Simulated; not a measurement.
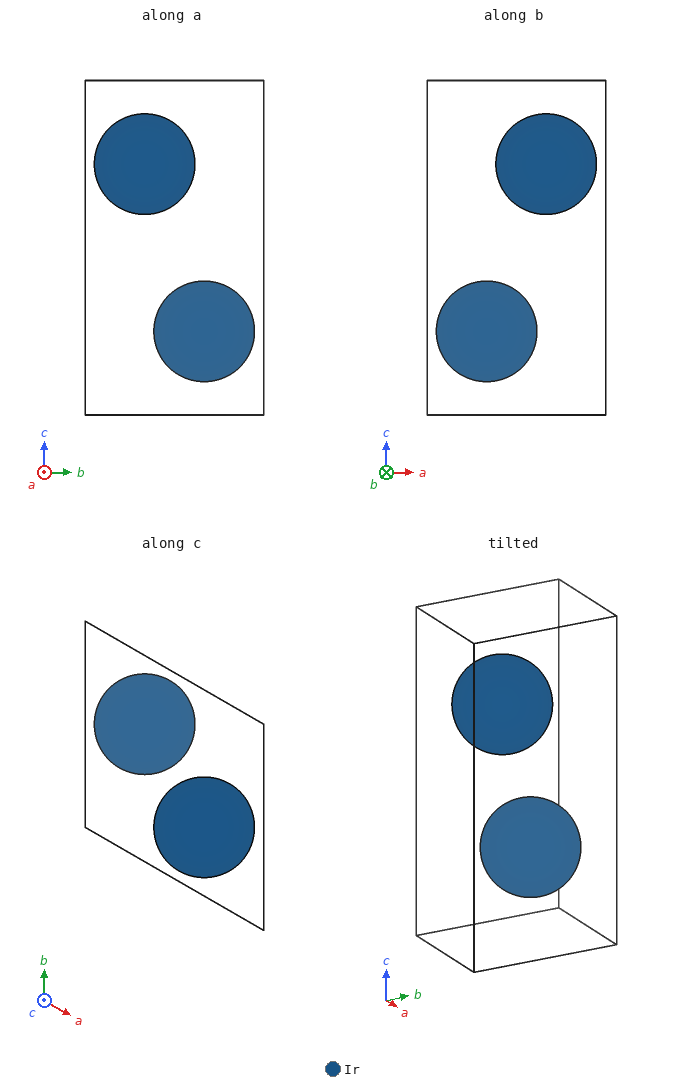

The crystal in a spheres-only representation, seen along the a axis, along the b axis, along the c axis and slightly off an axis. The wireframe shows the conventional unit cell.

Lattice parameters: a = 2.654 Å, b = 2.654 Å, c = 4.306 Å, α = 90.00°, β = 90.00°, γ = 120.00°. Put a along x and b in the xy plane.

Express the structure as a POSCAR file.

Answer.
```
Ir
1.0
     2.654    0.000    0.000
    -1.327    2.299    0.000
     0.000    0.000    4.306
Ir
2
Direct
  0.3333 0.6667 0.2500
  0.6667 0.3333 0.7500
```

The initial geometry was a structure type filled with this element by a generator (whether the element takes this form wasn't checked). Earlier steps of the study may have refined or changed the cell and positions. It was run through an electronic-structure code as a DFT input.

At this level of theory the cell isn't at rest (compressed, at 38 GPa), so its distances can differ from those at equilibrium, the more so the softer the solid.

Run time: the r2SCAN equation of state behind this (2 atoms in its input) took 12 s of wall time on one thread of Intel Xeon Platinum 8259CL (Skylake/Cascade Lake). The host was shared, so the time is rough. The program was a development build.
